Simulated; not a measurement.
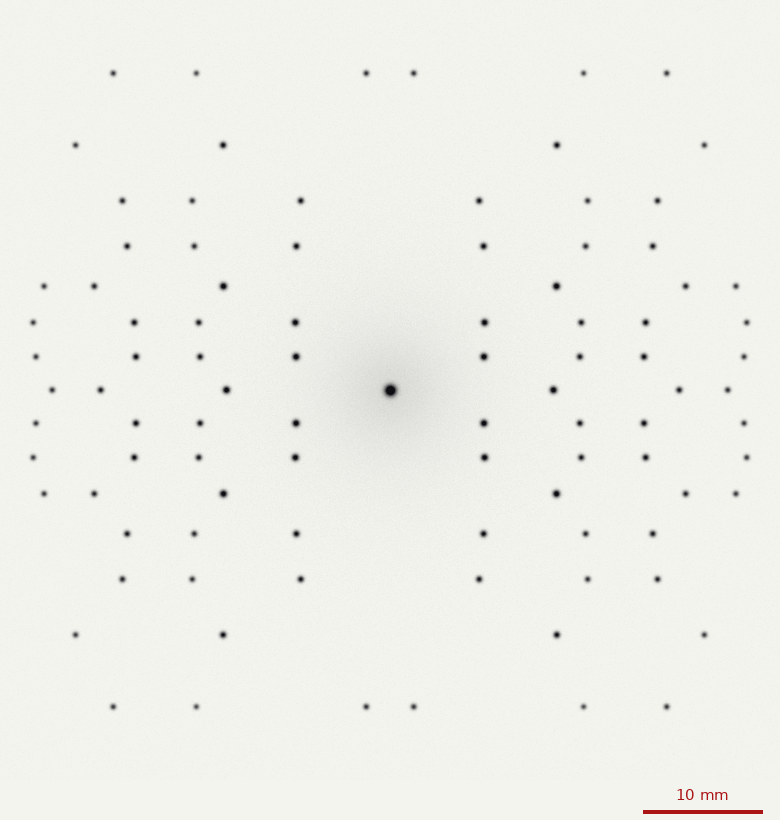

Simulated X-ray rotation photograph: Mo Kα radiation (λ = 0.7107 Å), cylindrical film of radius 28.65 mm unrolled, rotation axis vertical and normal to the beam, kinematic intensities without Lorentz or polarisation factors, the film spanning ±63° about the beam; spots down to d = 0.70 Å.

Measure the layer lines and find the identity period along the axis.

The first layer line lies 2.8 mm from the equator, so tan ν = 0.098, sin ν = 0.098 and the period is λ/sin ν = 7.29 Å. Further lines follow at 5.7, 8.8, 12.1, 16.0, 20.7, 26.8 mm.

The crystal is Ta, space group Fm-3m (No. 225), a = 4.21 Å. Structure: the input geometry of an electronic-structure calculation (not necessarily at equilibrium); the starting structure was generated, so it need not be a known form of this composition.

About which axis was it rotated?

About [111] (or an equivalent direction), whose length in the conventional cell is 7.288 Å.

Time and hardware: the run behind this took 9 s of wall time on one thread of Intel Xeon Platinum 8259CL (Skylake/Cascade Lake). The host was shared, so the time is rough. The program was a development build.
